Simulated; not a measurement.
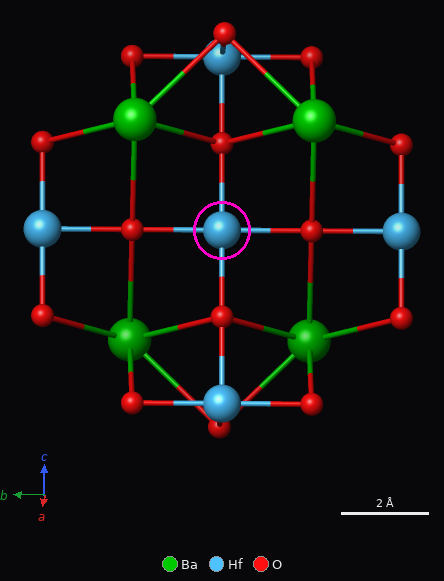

Perfect BaHfO₃. The picture is a ball-and-stick view of the atoms within 5.4 Å of one point, in a slice 3.4 Å thick across the line of sight, seen from a free direction.

Level of theory: DFT, PBEsol, PAW, plane waves. Set-up: plane-wave cutoff 420 eV; k-point mesh 1 × 1 × 1; mesh shifted by (0.25, 0.25, 0.25); collinear spin. Fermi-Dirac smearing of 0.01 eV. A uniform background neutralises the charged cell. The axes drawn are those of the host's conventional cell.

A hafnium atom is replaced by potassium at the ringed place, in charge state −1. The supercell has 40 sites, and the atoms are relaxed at the host's cell.

Q: How do the neighbours respond?

A: In the host the Hf atom has 6 O at 2.08 Å; the K atom ends with 6 O at 2.29 to 2.30 Å. Of the host's atoms, an oxygen atom moves furthest from its site, by 0.49 Å. The cell's net moment is 2.00 μB.

The relaxed defect, seen from the same direction:

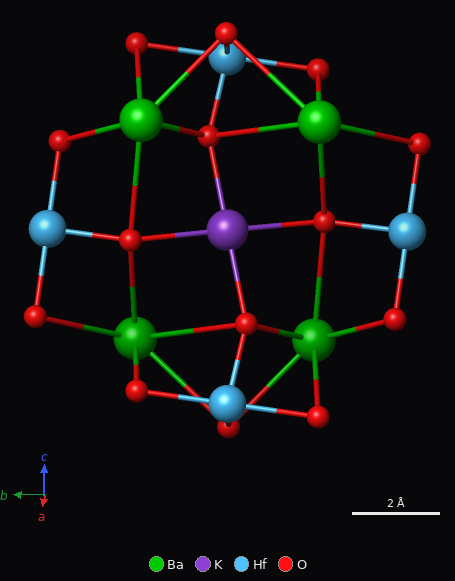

Limits of the set-up: the periodic images lie only 8.3 Å apart, so the values are limited by the cell's size; the cell is charged, on a uniform background, and energies carry no finite-size correction.

Time and hardware: a run of the PBEsol relaxation behind this (40 atoms in its input) took 13 s of wall time on one NVIDIA GB200 GPU, with 8 threads of Arm Neoverse V2. The command was `dft run in.yaml --threads 8 --pin off --max-ram 118750MiB --runs-dir r --events-out ev --progress --plain --backend cuda --devices 0, --max-vram 170GiB`. The machine was shared with other jobs. The program was a development build.
